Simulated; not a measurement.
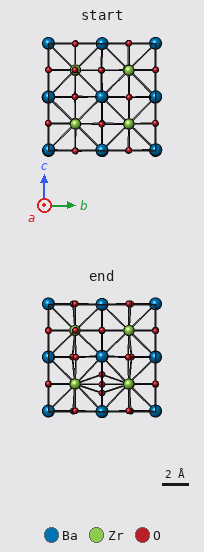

The structure of a defect cell of composition Ba₈Zr₈O₂₅ before (top) and after (bottom) a relaxation, at one scale.

A ball-and-stick model of the cell of the calculation (origin shifted), seen along the a axis.

Level of theory: DFT, PBEsol, PAW, plane waves. (plane-wave cutoff 420 eV; k-point mesh 1 × 1 × 1; mesh shifted by (0.25, 0.25, 0.25); no spin polarisation; atoms relaxed in a fixed cell; force threshold 0.03 eV/Å; at most 80 steps)

**What changed between the two?**

The atom that moves furthest is an O atom (1.27 Å along −c). Largest moves by element: O 1.27 Å, Ba 0.17 Å, Zr 0.09 Å. The cell doesn't change. Some distances before and after: Ba–O 4.661 → 3.626 Å, Ba–O 4.643 → 3.652 Å, O–Zr 2.947 → 2.248 Å, Ba–O 2.974 → 3.632 Å. New near contacts form: O–Zr (2.94 → 2.24 Å), O–Zr (2.95 → 2.25 Å). Bond angles that change, for instance: Ba–O–Ba 177.8° → 114.6°, Zr–O–Zr 177.9° → 143.3°, O–Zr–O 91.2° → 113.6°. After 12 accepted moves (14 points after the start) the energy has fallen by 5.552 eV per cell of the calculation. The largest force component goes from 5.6 to 0.016 eV/Å. The line search rejected the trial steps at points 8, 12 of the run, counted from 0.

Limits of the set-up: the periodic images lie only 8.4 Å apart, so the values are limited by the cell's size.

The PBEsol relaxation behind this (41 atoms in its input) took 59 s of wall time on 8 threads of Intel Xeon Platinum 8259CL. The command was `dft run in.yaml --threads 8 --pin off --max-ram 13300MiB --runs-dir r --events-out ev --progress --plain`. The host was shared with other jobs. The program was a development build.
